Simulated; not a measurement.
**CsBr: single-point calculation**

System: CsBr (2 atoms in the cell).
Method: DFT r2SCAN, scalar-relativistic, plane waves, PAW, no spin polarisation.

It belongs to a series of runs on one base structure; here: bands on a fine mesh, Fermi surface. Figures and captions count atoms from 1; the log counts them from 0 in places.

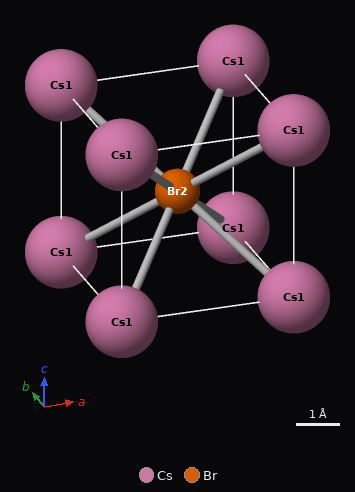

Figure 1. The structure as given in the input (ball-and-stick view of the cell of the calculation, seen at an oblique angle; atoms are numbered from 1 in the order of the input).

Key numbers:

```csv
quantity,value
outcome,converged
space group (tolerance 0.01 Å),Pm-3m (221)
electrons treated,16
free energy,−8482.8339 eV
Fermi energy,5.390 eV
gap on the k-point mesh,5.30 eV
pressure,0.43 GPa
largest force (length of the vector),under 0.001 eV/Å
hardware,"4 threads of Arm Neoverse V1, 24 GiB of memory available, shared host"
wall time,4 s (CPU time 15 s)
peak memory,0.51 GiB
```

Input:
```yaml
crystal:
  lattice:
    - [4.2860009861, 0.0, 0.0]
    - [0.0, 4.2860009861, 0.0]
    - [0.0, 0.0, 4.2860009861]
  atoms:
    - { symbol: Cs, position: [0.0, 0.0, 0.0] }
    - { symbol: Br, position: [0.5, 0.5, 0.5] }
basis:
  ecutwfc: 500
  ecutrho_ratio: 4
kpoints:
  mp_grid: { grid: [8, 8, 8] }
hamiltonian:
  xc: r2scan
scf:
  occupations: { method: gaussian, width: 0.05 }
output:
  forces: true
  stress: true
  eigenvalues: true
  eigenstates:
    nscf_kmesh: { grid: [14, 14, 14] }
    de_dk: true
    e_range: [-2.5, 7.80182755325]
  write_density: true
  write_potential: true
  elf: true
  volumetric_format: npy
```

Launched with:
```bash
dft run input.yaml --threads 4 --pin off --max-ram 9216MiB --backend cpu --events-out ev --progress --plain --runs-dir out
```

Output:
```
Engine: dft, aarch64-unknown-linux-gnu
Pseudopotentials: kind: paw
Pseudopotential: Cs, paw, valence charge 9, recommended cutoff 500 eV (meta_gga), Cs.paw
Pseudopotential: Br, paw, valence charge 7, recommended cutoff 500 eV (meta_gga), Br.paw
Functional definition: r2SCAN
  parameter k0 = 0.174
  parameter k1 = 0.065
  parameter a1 = 4.9479
  exchange = r2scan_x(k0 = k0, k1 = k1, a1 = a1)
  correlation = r2scan_c
Crystal: 2 atoms, lattice volume = 78.733 Å³
Basis set: ecut = 500 eV, 2007 PW (Γ), exchange–correlation on 128×128×128 points (64 copies of the dense FFT grid, shifted against one another)
Bands: 12, of which v1, the nominal top of the filled ones, is band 8 counted from 1 (7 counted from 0)
Symmetry: 48 space group operations
Space group: Pm-3m (ITA 221), of the structure as read, at distance tolerance 4.3e-5 Å
k-points: 35 of 512
Non-local potential: Cs, projectors of the file, l = 0: 3, l = 1: 2, l = 2: 2, l = 3: 2
Non-local potential: Br, projectors of the file, l = 0: 2, l = 1: 2, l = 2: 2
PAW form: soft (Blöchl's): semilocal exchange-correlation on the pseudo side does not see the compensation charge
PAW frozen core: Cs, regenerated for the run's functional (the file was generated under x = pbe(κ = 0.804, μ = 0.2195149727645171), c = pbe(β = 0.06672455060314922))
PAW frozen core: Br, regenerated for the run's functional (the file was generated under x = pbe(κ = 0.804, μ = 0.2195149727645171), c = pbe(β = 0.06672455060314922))
PAW one-centre angular grid: Cs, 302 points (default); XC on 160 Gauss nodes
PAW one-centre angular grid: Br, 302 points (default); XC on 160 Gauss nodes
Initial density: superposition of atomic densities (neutral atoms: chi_scale 0, normalization atom), corrected by the library's trained network
Initial wavefunctions: pseudopotential atomic-orbital guess
Functional: x = r2scan, c = r2scan; τ floored in thin density (d = 2e-4 eV/Å³)
SCF iter   1: F=—  HF=-8482.820218 eV  |F-HF|=—  |Δ(HF+E_count)|=         —  Δρ=2.69e-3  dr2=9.25e-3  dr2_τ=2.46e-3  ethr=1.77e-3  ⟨swp⟩=8.5  Hψ=3086  notcnv=0
preconditioner: auto → Resta (q_TF=auto, 2.092 Å⁻¹)  ε∞=2.6  [insulator: Δε(μ)=5.394 eV  Ē_g=12.543 eV  σ=0.050 eV  W_gap=1.00  n_scr=18 (ndim 8)  ℏωp=15.7 eV  f_vac=0.000  D(μ)=0.00/eV (n_scr^D=0)  ε∞_Penn≈2.6]
SCF iter   2: F=—  HF=-8482.834541 eV  |F-HF|=—  |Δ(HF+E_count)|=   1.43e-2  Δρ=1.25e-3  dr2=1.91e-3  dr2_τ=9.57e-5  ethr=5.78e-5  ⟨swp⟩=2.0  Hψ=1088  notcnv=0
SCF iter   3: F=—  HF=-8482.833901 eV  |F-HF|=—  |Δ(HF+E_count)|=   6.39e-4  Δρ=2.51e-4  dr2=4.02e-5  dr2_τ=6.16e-6  ethr=1.20e-5  ⟨swp⟩=2.3  Hψ=731  notcnv=0
SCF iter   4: F=—  HF=-8482.833936 eV  |F-HF|=—  |Δ(HF+E_count)|=   3.49e-5  Δρ=5.05e-5  dr2=1.93e-6  dr2_τ=5.64e-7  ethr=2.51e-7  ⟨swp⟩=2.0  Hψ=680  notcnv=0
SCF iter   5: F=—  HF=-8482.833937 eV  |F-HF|=—  |Δ(HF+E_count)|=   1.15e-6  Δρ=8.33e-6  dr2=9.04e-8  dr2_τ=1.13e-8  ethr=1.21e-8  ⟨swp⟩=2.0  Hψ=678  notcnv=0
SCF iter   6: F=—  HF=-8482.833937 eV  |F-HF|=—  |Δ(HF+E_count)|=   3.21e-8  Δρ=2.16e-6  dr2=2.45e-9  dr2_τ=1.17e-9  ethr=5.65e-10  ⟨swp⟩=2.0  Hψ=670  notcnv=0
SCF iter   7: F=—  HF=-8482.833937 eV  |F-HF|=—  |Δ(HF+E_count)|=   2.60e-9  Δρ=3.04e-7  dr2=1.18e-10  dr2_τ=2.35e-11  ethr=1.53e-11  ⟨swp⟩=2.0  Hψ=684  notcnv=0
SCF iter   8: F=-8482.833937 eV  HF=-8482.833937 eV  |F-HF|=1.82e-12  |Δ(HF+E_count)|=  1.18e-10  Δρ=5.31e-8  dr2=1.87e-12  dr2_τ=5.32e-13  ethr=1.00e-12  ⟨swp⟩=6.7  Hψ=2041  notcnv=0
SCF 1 converged in 8 iterations: F = -8482.833937 eV  dr2 = 1.87e-12
  greatest PAW one-centre occupation: 0.913 electrons in one spin orbital (limit 2), on the Cs atom at site 0 (counted from 0), in its partial waves of l = 0
```

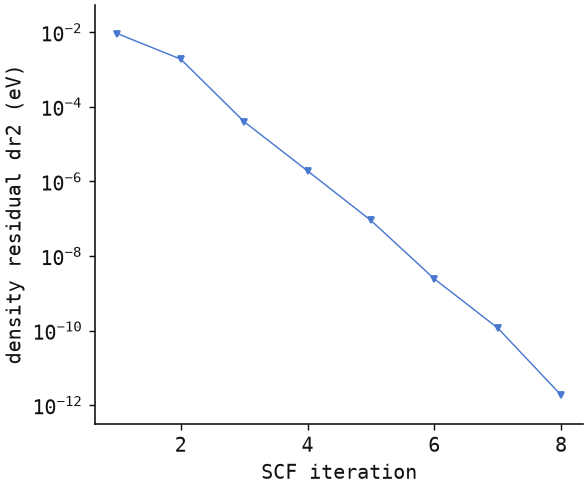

Figure 2. Convergence of the self-consistent field: density residual dr2 against the SCF iteration. The residual falls at every step.

```
NSCF: frozen V_eff on 120 k-points
SCF converged after 8 iterations
Free energy (F): -8482.833937 eV
Harris-Foulkes:  -8482.833937 eV  (|F-HF|=1.82e-12)
Internal energy: -8482.833937 eV  (E = F + TS)
E sigma→0 (E₀):  -8482.833937 eV
Fermi energy:    5.389558 eV
--- Per-component energies (eV) ---
  E_band       = -65.536647
  E_kinetic    = 277.728185
  E_local      = -413.614751  (includes V_loc(G=0)·N_el)
  E_nonlocal   = 99.087192
  E_hartree    = 121.722193
  E_xc         = -414.896036
  E_vxc        = -254.331092  (∫ρ·V_xc dr)
  E_paw        = -7363.405071  (= ΣΔE_a)
  E_vpaw       = -30.326051  (= ΣTr[D̂ρ^β])
  E_aug_tail   = -0.000000  (compensation charges beyond the density's cutoff)
  E_vtau       = 12.475470  (kinetic-family band-sum trace: ∫τ·v_τ [+ j·A + Jᵃ·Aᵃ] dr)
  E_ewald      = -789.347336
  E_core_change = -0.108314  (= ΣΔE_core)
  E_smearing   = -0.000000  (= −TS)
  E_closure    = 0.000000  (closes the sum)
  Σ components = -8482.833937   (vs F -8482.833937, Δ=0.00e0)
--- Forces (eV/Å), atoms counted from 1 ---
  atom   1  Cs     0.00000000     0.00000000     0.00000000
  atom   2  Br     0.00000000     0.00000000     0.00000000
  max |Σ_I F_I| component: 3.68e-30 eV/Å
--- Stress (GPa, compression-positive) ---
        0.433451       0.000000       0.000000
        0.000000       0.433451       0.000000
        0.000000       0.000000       0.433451
  P = ⅓ Tr σ = 0.4335 GPa (4.335 kbar)
--- Band table (eV; the first three rows and the last of 35) ---
  k-point 0: bands = ["-17.5460", "-10.0472", "-3.7786", "-3.7786", "-3.7786", "2.7384", "2.7384", "2.7384", "8.0402", "8.1440", "8.1440", "12.5820"]
  k-point 1: bands = ["-17.5377", "-10.0496", "-3.8398", "-3.7632", "-3.7632", "2.4998", "2.7094", "2.7094", "8.2465", "8.4200", "8.5033", "12.4716"]
  k-point 2: bands = ["-17.5175", "-10.0564", "-3.9782", "-3.7253", "-3.7253", "2.0082", "2.6378", "2.6378", "8.5381", "9.3289", "9.4439", "12.3161"]
  k-point 34: bands = ["-17.3945", "-9.8604", "-4.1858", "-4.1858", "-4.1858", "1.5615", "1.5615", "1.5615", "11.7589", "11.7589", "11.7589", "12.6112"]
--- Fermi surface from the table of eigenstates not read: on its mesh, or on one of the eight of every second point, the electrons fill whole bands (an insulator's do; a metal wants a denser output.eigenstates.nscf_kmesh) ---
```

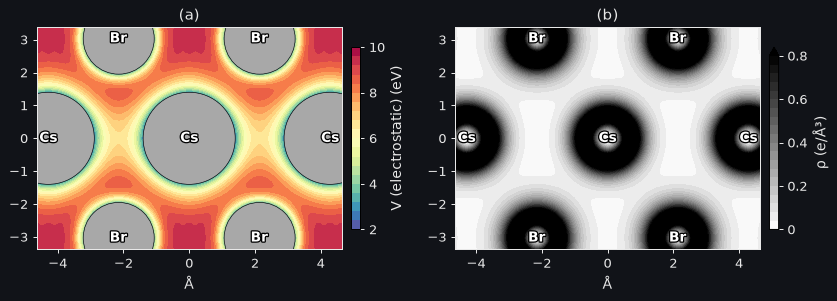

Figure 3. (a) electrostatic potential (local pseudopotential plus Hartree) felt by an electron; (b) valence charge density (pseudo) on the (011̄) plane of the conventional cell. Grey discs, where drawn, cover atomic cores. Atoms in the plane: Cs and Br. Cs–Br (3.71 Å): ρ is about 0.06 e/Å³ halfway. Away from the nuclei the density in this plane falls to 0.02 e/Å³ at its lowest. Outside the cores the potential energy rises away from the atoms and is highest about 2.1 Å from the nearest atoms; outside the discs it spans about 7 eV, and its zero is arbitrary. Core electrons are frozen (PAW), so the fields are smoothed inside the atomic spheres.

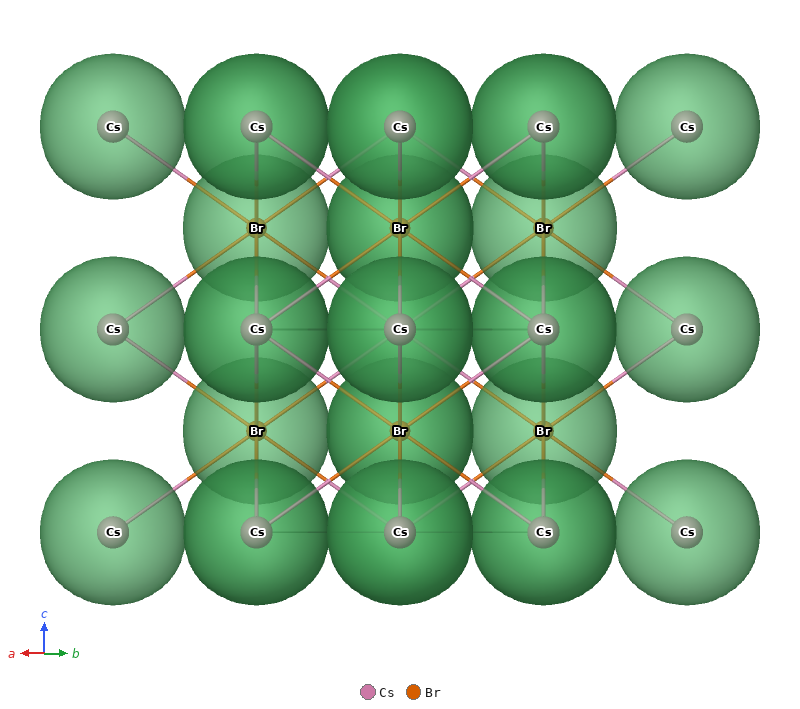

Figure 4. Isosurface of the valence pseudo-density at 0.1 e/Å³ (green), seen along [110]. Sticks mark near contacts. The outline is the cell set on symmetry axes. At this value the density breaks into separate islands; it holds about 85 % of the electrons treated as valence (semicore included). It is pinched off along the Cs–Br (3.71 Å) contacts. On the grid the lowest density along these lines, outside the cores, is 0.06 e/Å³ (Cs–Br, 3.71 Å).
